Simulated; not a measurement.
**GdO: a changed input and its effect**

System: GdO (F-43m, 2 atoms in the cell).
Method of run A: DFT PBE + D4+U, scalar-relativistic, plane waves, PAW, Ueff = 6 eV on Gd f, spin-polarised.

Text and figures count atoms from 1; the logs count them from 0 in places.

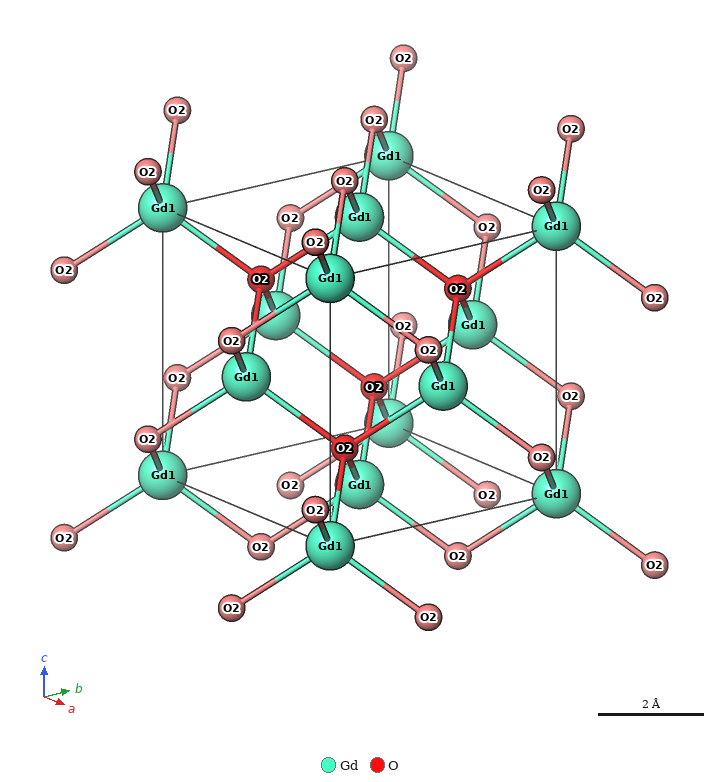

Figure 1. The structure (ball-and-stick view of the cell 4 times as large as that of the calculation, set on its symmetry axes, seen at an oblique angle; neighbours outside the cell are drawn fainter; atoms are numbered from 1 in the order of the input). Near neighbours in the crystal (not all of them lie inside the picture): Gd has 4 O at 2.33 Å; O has 4 Gd at 2.33 Å.

## The input, run A
```yaml
crystal:
  lattice:
    - [0.0, 2.6858834704, 2.6858834704]
    - [2.6858834704, 0.0, 2.6858834704]
    - [2.6858834704, 2.6858834704, 0.0]
  atoms:
    - { symbol: Gd, position: [0.0, 0.0, 0.0], spin: 7.72 }
    - { symbol: O, position: [0.25, 0.25, 0.25] }
basis:
  ecutwfc: 420
  ecutrho_ratio: 4
kpoints:
  mp_grid: { grid: [8, 8, 8] }
hamiltonian:
  xc: pbe
  dispersion: d4
  hubbard:
    sites:
      - { species: Gd, l: f, u_eff: 6.0, starting_ns: start.occupation_matrices }
    ns_hold: { iters: 6 }
scf:
  occupations: { method: gaussian, width: 0.05 }
  lower_state_search: "off"
output:
  forces: true
  stress: true
  eigenvalues: true
  populations: true
  hubbard: { sites: [{ species: Gd, l: f }] }
magnetization:
  spin_polarized: true
```

Command:
```bash
dft run input.yaml --threads 4 --pin off --max-ram 6144MiB --backend cpu --events-out ev --progress --plain --runs-dir out
```

Hardware: 4 threads of Arm Neoverse V1, 24 GiB of memory available, shared host.

## Output, shortened to warnings, some set-up lines, iterations and results (run A)
```
Basis set: ecut = 420 eV, 749 PW (Γ), exchange–correlation on 54×54×54 points (8 copies of the dense FFT grid, shifted against one another)
Symmetry: 24 space group operations
k-points: 29 of 512 (time reversal used)
Initial density: superposition of atomic densities (chi_scale 0.1, normalization cell, long waves kept (reshape's long-wave potential 0.00 eV rms))
[...]
SCF iter   1: F=—  HF=-9899.746407 eV  |F-HF|=—  |Δ(HF+E_count)|=         —  Δρ=2.43e-1 (↑2.15e-1 ↓2.43e-1)  dr2=1.54e0  dr2_m=1.81e1  M=7.867 μB ∫|m|=8.071 μB  β_m=1.00  …
SCF iter   2: F=—  HF=-9896.560288 eV  |F-HF|=—  |Δ(HF+E_count)|=    3.19e0  Δρ=3.32e-2 (↑1.88e-2 ↓3.32e-2)  dr2=3.14e-1  dr2_m=1.16e-1  M=7.895 μB ∫|m|=7.965 μB  β_m=1.00  …
SCF iter   3: F=—  HF=-9899.524999 eV  |F-HF|=—  |Δ(HF+E_count)|=    2.96e0  Δρ=1.06e-2 (↑1.06e-2 ↓8.42e-3)  dr2=7.91e-2  dr2_m=3.79e-3  M=7.920 μB ∫|m|=7.937 μB  β_m=1.00  …
SCF iter   4: F=—  HF=-9901.289874 eV  |F-HF|=—  |Δ(HF+E_count)|=    1.76e0  Δρ=3.56e-3 (↑3.56e-3 ↓1.58e-3)  dr2=4.09e-3  dr2_m=1.82e-3  M=7.941 μB ∫|m|=7.944 μB  β_m=0.30  …
SCF iter   5: F=—  HF=-9902.080297 eV  |F-HF|=—  |Δ(HF+E_count)|=   7.90e-1  Δρ=2.59e-3 (↑2.59e-3 ↓2.47e-3)  dr2=9.34e-4  dr2_m=2.03e-3  M=7.941 μB ∫|m|=7.944 μB  β_m=0.30  …
SCF iter   6: F=—  HF=-9902.453170 eV  |F-HF|=—  |Δ(HF+E_count)|=   3.73e-1  Δρ=2.67e-3 (↑2.33e-3 ↓2.67e-3)  dr2=3.83e-4  dr2_m=2.10e-3  M=7.941 μB ∫|m|=7.943 μB  β_m=0.65  …
SCF iter   7: F=—  HF=-9902.818513 eV  |F-HF|=—  |Δ(HF+E_count)|=   3.65e-1  Δρ=2.34e-3 (↑2.34e-3 ↓9.97e-4)  dr2=2.14e-3  dr2_m=6.32e-4  M=7.941 μB ∫|m|=7.943 μB  β_m=0.65  …
SCF iter   8: F=—  HF=-9902.818775 eV  |F-HF|=—  |Δ(HF+E_count)|=         —  Δρ=1.68e-3 (↑1.50e-3 ↓1.68e-3)  dr2=3.49e-3  dr2_m=6.60e-5  M=7.941 μB ∫|m|=7.943 μB  β_m=0.65  …
SCF iter   9: F=—  HF=-9902.820270 eV  |F-HF|=—  |Δ(HF+E_count)|=   1.49e-3  Δρ=2.74e-3 (↑2.74e-3 ↓2.48e-3)  dr2=9.82e-3  dr2_m=3.87e-5  M=7.941 μB ∫|m|=7.943 μB  β_m=0.45  …
SCF iter  10: F=—  HF=-9902.818003 eV  |F-HF|=—  |Δ(HF+E_count)|=   2.27e-3  Δρ=2.83e-4 (↑2.83e-4 ↓2.37e-4)  dr2=6.17e-6  dr2_m=2.20e-5  M=7.941 μB ∫|m|=7.943 μB  β_m=0.59  …
SCF iter  11: F=—  HF=-9902.818023 eV  |F-HF|=—  |Δ(HF+E_count)|=   2.02e-5  Δρ=7.33e-5 (↑4.51e-5 ↓7.33e-5)  dr2=1.23e-6  dr2_m=9.94e-7  M=7.941 μB ∫|m|=7.943 μB  β_m=0.56  …
SCF iter  12: F=-9902.818023 eV  HF=-9902.818023 eV  |F-HF|=5.59e-9  |Δ(HF+E_count)|=   7.17e-8  Δρ=5.68e-6 (↑5.68e-6 ↓4.60e-6)  dr2=8.06e-9  dr2_m=7.15e-9  M=7.941 μB …
SCF 1 converged in 12 iterations: F = -9902.818023 eV  dr2 = 8.06e-9
SCF converged after 12 iterations
Magnetization: 7.9414 μB (15.9707 up, 8.0293 down)
Absolute magnetization: 7.9432 μB (∫|ρ↑−ρ↓|, with the PAW one-centre terms)
Spin contamination: 0.0094 ħ² per cell (⟨S²⟩ above its minimum at these occupations)
Per-site moments (μB) at R_I (Å): [(7.012815794993231, 0.9594928682505826), (0.021585882039642047, 0.9594928682505826)]
Free energy (F): -9902.818023 eV
Harris-Foulkes:  -9902.818023 eV  (|F-HF|=5.59e-9)
Internal energy: -9902.817022 eV  (E = F + TS)
E sigma→0 (E₀):  -9902.817522 eV
Entropy (-TS):   -0.001002 eV (-0.501 meV/atom)
Fermi energy:    12.751671 eV
--- Per-component energies (eV) ---
  E_band       = -46.627311
  E_kinetic    = 581.163041
  E_local      = -2461.689418  (includes V_loc(G=0)·N_el)
  E_nonlocal   = 332.794300
  E_hartree    = 1004.318063
  E_xc         = -309.367523
  E_vxc        = -350.032661  (∫ρ·V_xc dr)
  E_hubbard    = 0.091133  (on-site DFT+U / exact-exchange correction)
  E_vhub       = -20.881342  (the Hubbard potential's part of the band-sum identity)
  E_paw        = -6605.233363  (= ΣΔE_a)
  E_vpaw       = -136.622178  (= ΣTr[D̂ρ^β])
  E_aug_tail   = 0.002439  (compensation charges beyond the density's cutoff)
  E_ewald      = -2444.411714
  E_disp       = -0.483977  (pairwise vdW)
  E_smearing   = -0.001002  (= −TS)
  E_closure    = -0.000000  (closes the sum)
  Σ components = -9902.818023   (vs F -9902.818023, Δ=0.00e0)
--- Specified on-site occupations, and those of the state reported ---
  electrons in the specified blocks: 7.0208 specified, 7.0212 found
  site 0 (l=f) ↓: largest change of an orbital's occupation 0.0002; electrons 0.0252 specified, 0.0259 found; spectral distance 0.0003
  site 0 (l=f) ↑: largest change of an orbital's occupation 0.0001; electrons 6.9956 specified, 6.9954 found; spectral distance 0.0001
--- Forces (eV/Å), atoms counted from 1 ---
  atom   1  Gd     0.00000000    -0.00000000    -0.00000000
  atom   2  O     -0.00000000     0.00000000    -0.00000000
  max |Σ_I F_I| component: 1.48e-16 eV/Å
--- Stress (GPa, compression-positive) ---
       -0.798594       0.000000      -0.000000
        0.000000      -0.798594       0.000000
       -0.000000       0.000000      -0.798594
  P = ⅓ Tr σ = -0.7986 GPa (-7.986 kbar)
Occupation matrices written to [file]
--- Löwdin populations: 2 sites ---
  site symbol       q [e]    m [muB]
     0     Gd     17.2813     7.8449
     1      O      6.6246     0.0332
  spilling = 0.003922 (of n_electrons = 24.000000)
--- Occupation matrices: 1 shell (run DFT+U table (all-electron-ortho-atomic); ε = 4.44e-4) ---
  Gd0 f_4F: site group Td (-43m)
[...]
```

The input of run B differs as follows (lines with − go, lines with + come):
```diff
-    - [0.0, 2.6858834704, 2.6858834704]
-    - [2.6858834704, 0.0, 2.6858834704]
-    - [2.6858834704, 2.6858834704, 0.0]
+    - [0.0, 2.6609935952, 2.6609935952]
+    - [2.6609935952, 0.0, 2.6609935952]
+    - [2.6609935952, 2.6609935952, 0.0]
-    - { symbol: Gd, position: [0.0, 0.0, 0.0], spin: 7.72 }
+    - { symbol: Gd, position: [0.0, 0.0, 0.0], spin: 7.71 }
```

What does this change do to the results?

With the same functional and potentials, run B lies 2.3 meV per atom higher. The pressure goes from −0.80 to 2.20 GPa. The volume per atom goes from 19.38 to 18.84 Å³. The SCF takes 16 iterations against 12. The plane waves at Γ go from 749 to 725.

## Output, shortened to warnings, some set-up lines, iterations and results (run B)
```
Basis set: ecut = 420 eV, 725 PW (Γ), exchange–correlation on 54×54×54 points (8 copies of the dense FFT grid, shifted against one another)
Symmetry: 24 space group operations
k-points: 29 of 512 (time reversal used)
Initial density: superposition of atomic densities (chi_scale 0.1, normalization cell, long waves kept (reshape's long-wave potential 0.00 eV rms))
[...]
SCF iter   1: F=—  HF=-9899.725777 eV  |F-HF|=—  |Δ(HF+E_count)|=         —  Δρ=2.46e-1 (↑2.18e-1 ↓2.46e-1)  dr2=1.41e0  dr2_m=1.82e1  M=7.871 μB ∫|m|=8.068 μB  β_m=1.00  …
SCF iter   2: F=—  HF=-9896.558907 eV  |F-HF|=—  |Δ(HF+E_count)|=    3.17e0  Δρ=3.35e-2 (↑1.91e-2 ↓3.35e-2)  dr2=3.16e-1  dr2_m=1.15e-1  M=7.895 μB ∫|m|=7.963 μB  β_m=1.00  …
SCF iter   3: F=—  HF=-9899.543540 eV  |F-HF|=—  |Δ(HF+E_count)|=    2.98e0  Δρ=1.22e-2 (↑1.22e-2 ↓8.70e-3)  dr2=1.18e-1  dr2_m=4.33e-3  M=7.924 μB ∫|m|=7.938 μB  β_m=1.00  …
SCF iter   4: F=—  HF=-9901.288890 eV  |F-HF|=—  |Δ(HF+E_count)|=    1.75e0  Δρ=4.94e-3 (↑4.94e-3 ↓3.12e-3)  dr2=2.68e-2  dr2_m=2.13e-3  M=7.941 μB ∫|m|=7.944 μB  β_m=0.30  …
SCF iter   5: F=—  HF=-9902.094431 eV  |F-HF|=—  |Δ(HF+E_count)|=   8.06e-1  Δρ=4.08e-3 (↑4.08e-3 ↓3.29e-3)  dr2=7.24e-3  dr2_m=1.84e-3  M=7.941 μB ∫|m|=7.943 μB  β_m=1.00  …
[... 7 lines ...]
SCF iter  13: F=—  HF=-9902.813515 eV  |F-HF|=—  |Δ(HF+E_count)|=   5.42e-3  Δρ=2.39e-4 (↑2.39e-4 ↓9.93e-5)  dr2=6.38e-6  dr2_m=9.69e-6  M=7.941 μB ∫|m|=7.943 μB  β_m=0.70  …
SCF iter  14: F=—  HF=-9902.813514 eV  |F-HF|=—  |Δ(HF+E_count)|=   5.55e-7  Δρ=5.56e-5 (↑4.51e-5 ↓5.56e-5)  dr2=5.51e-7  dr2_m=7.03e-7  M=7.941 μB ∫|m|=7.943 μB  β_m=0.73  …
SCF iter  15: F=—  HF=-9902.813514 eV  |F-HF|=—  |Δ(HF+E_count)|=   1.40e-8  Δρ=3.32e-5 (↑3.32e-5 ↓1.47e-5)  dr2=4.02e-7  dr2_m=1.25e-7  M=7.941 μB ∫|m|=7.943 μB  β_m=0.72  …
SCF iter  16: F=-9902.813514 eV  HF=-9902.813514 eV  |F-HF|=5.76e-8  |Δ(HF+E_count)|=   6.04e-8  Δρ=1.15e-5 (↑1.15e-5 ↓4.49e-6)  dr2=3.91e-8  dr2_m=1.63e-8  M=7.941 μB …
SCF 1 converged in 16 iterations: F = -9902.813514 eV  dr2 = 3.91e-8
SCF converged after 16 iterations
Magnetization: 7.9414 μB (15.9707 up, 8.0293 down)
Absolute magnetization: 7.9431 μB (∫|ρ↑−ρ↓|, with the PAW one-centre terms)
Spin contamination: 0.0093 ħ² per cell (⟨S²⟩ above its minimum at these occupations)
Per-site moments (μB) at R_I (Å): [(7.002807250339798, 0.9506013217597402), (0.02162040768958157, 0.9506013217597402)]
Free energy (F): -9902.813514 eV
Harris-Foulkes:  -9902.813514 eV  (|F-HF|=5.76e-8)
Internal energy: -9902.812505 eV  (E = F + TS)
E sigma→0 (E₀):  -9902.813009 eV
Entropy (-TS):   -0.001009 eV (-0.505 meV/atom)
Fermi energy:    13.200825 eV
--- Per-component energies (eV) ---
  E_band       = -36.254844
  E_kinetic    = 582.609384
  E_local      = -2427.321985  (includes V_loc(G=0)·N_el)
  E_nonlocal   = 332.699176
  E_hartree    = 991.971775
  E_xc         = -309.829991
  E_vxc        = -350.657737  (∫ρ·V_xc dr)
  E_hubbard    = 0.095950  (on-site DFT+U / exact-exchange correction)
  E_vhub       = -20.873980  (the Hubbard potential's part of the band-sum identity)
  E_paw        = -6605.264096  (= ΣΔE_a)
  E_vpaw       = -136.667279  (= ΣTr[D̂ρ^β])
  E_aug_tail   = 0.002417  (compensation charges beyond the density's cutoff)
  E_ewald      = -2467.275768
  E_disp       = -0.499366  (pairwise vdW)
  E_smearing   = -0.001009  (= −TS)
  E_closure    = 0.000000  (closes the sum)
  Σ components = -9902.813514   (vs F -9902.813514, Δ=0.00e0)
--- Specified on-site occupations, and those of the state reported ---
  electrons in the specified blocks: 7.0214 specified, 7.0220 found
  site 0 (l=f) ↓: largest change of an orbital's occupation 0.0003; electrons 0.0262 specified, 0.0270 found; spectral distance 0.0004
  site 0 (l=f) ↑: largest change of an orbital's occupation 0.0001; electrons 6.9952 specified, 6.9949 found; spectral distance 0.0002
--- Forces (eV/Å), atoms counted from 1 ---
  atom   1  Gd     0.00000000    -0.00000000    -0.00000000
  atom   2  O     -0.00000000     0.00000000     0.00000000
  max |Σ_I F_I| component: 4.63e-17 eV/Å
--- Stress (GPa, compression-positive) ---
        2.198021       0.000000      -0.000000
        0.000000       2.198021      -0.000000
       -0.000000      -0.000000       2.198021
  P = ⅓ Tr σ = 2.1980 GPa (21.980 kbar)
Occupation matrices written to [file]
--- Löwdin populations: 2 sites ---
  site symbol       q [e]    m [muB]
     0     Gd     17.2996     7.8458
     1      O      6.6093     0.0341
  spilling = 0.003795 (of n_electrons = 24.000000)
--- Occupation matrices: 1 shell (run DFT+U table (all-electron-ortho-atomic); ε = 1.39e-4) ---
  Gd0 f_4F: site group Td (-43m)
[...]
```

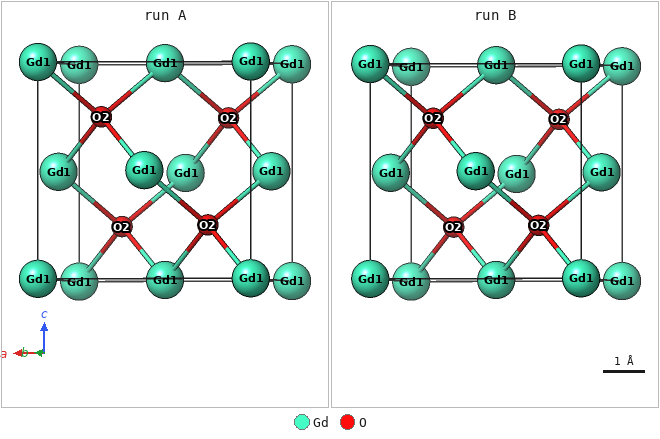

Figure 2. The two input geometries at one scale (ball-and-stick view of the cell 4 times as large as that of the calculation, set on its symmetry axes, seen at an oblique angle). No atom moves by more than 0.005 Å relative to the cell. Cell: a = b = c 5.372 → 5.322 Å (−0.9 %). Volume −2.8 %. Among the contacts that change: Gd1–O2 2.326 → 2.304 Å.

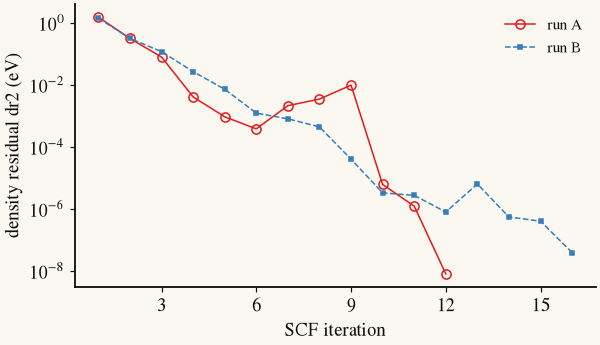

Figure 3. Convergence of the two runs: density residual dr2 against the SCF iteration. Run A takes 12 iterations in all, and run B takes 16.

## The two runs side by side

```tsv
quantity	run A	run B
outcome	converged	converged
free energy per atom (eV)	−4951.4090	−4951.4068
energy per atom, smearing taken to zero (eV)	−4951.4088	−4951.4065
gap on the mesh (eV)	0.00	0.00
net moment of the cell (μB)	7.94	7.94
absolute moment of the cell (μB)	7.94	7.94
pressure (GPa)	−0.80	2.20
volume per atom (Å³)	19.38	18.84
largest force (eV/Å)	0.000	0.000
SCF iterations	12	16
irreducible k-points	29	29
plane waves at Γ	749	725
wall time (shared host)	2.9 s	3.3 s
```

For both runs: DFT+U on an f shell has many self-consistent states, and spin–orbit coupling is left out here. For run A: Warnings: no lower state was ruled out.
